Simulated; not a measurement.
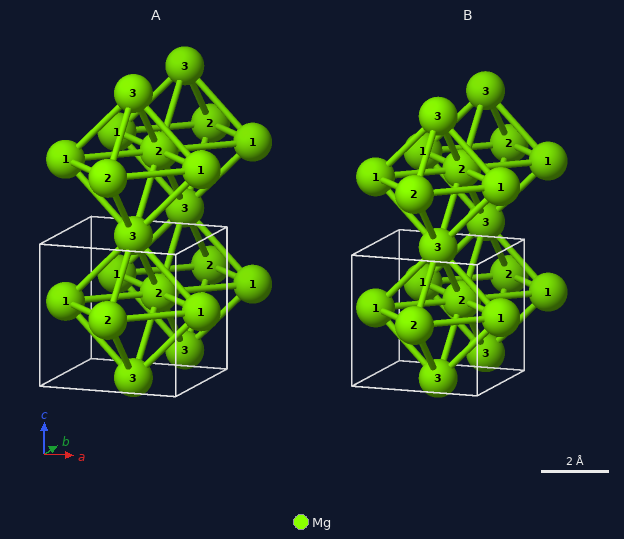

Two geometries of solid Mg (a generated structure, set up in Pm-3m) (coarse preliminary run), drawn at one scale. One is the start of a relaxation, the other its converged end. A ball-and-stick model of the cell of the calculation, repeated 1 × 2 × 2 with one cell outlined, seen slightly off an axis.

The calculation used DFT PBE, scalar-relativistic, plane waves, PAW. Settings: plane-wave cutoff 420 eV; k-point mesh 4 × 4 × 4; occupations gaussian; smearing width 0.1 eV; no spin polarisation; cell and atoms relaxed; force threshold 0.04 eV/Å; at most 70 steps.

Which of the two is the end point?

Structure A is the relaxed one. No atom moves by more than 0.005 Å relative to the cell. Cell: a = b = c 4.035 → 4.375 Å (+8.4 %). Volume +27.4 %. Among the contacts that change: Mg1–Mg2 2.853 → 3.094 Å. The space group stays Pm-3m (No. 221). After 3 accepted moves (4 points after the start) the energy has fallen by 160 meV per atom. All forces vanish by symmetry, so only the cell relaxes. The pressure goes from 10.14 to 0.14 GPa. At 1 point the geometry stayed and the basis and grid were re-selected for the new cell (energy shift of 0.6 meV per atom at most each time). Cost: 4.6 s on 1 thread of Arm Neoverse V1, on a shared host, peak memory 0.28 GiB.

Limits of the set-up: the k-point mesh may be coarse for a cell with partly filled bands.
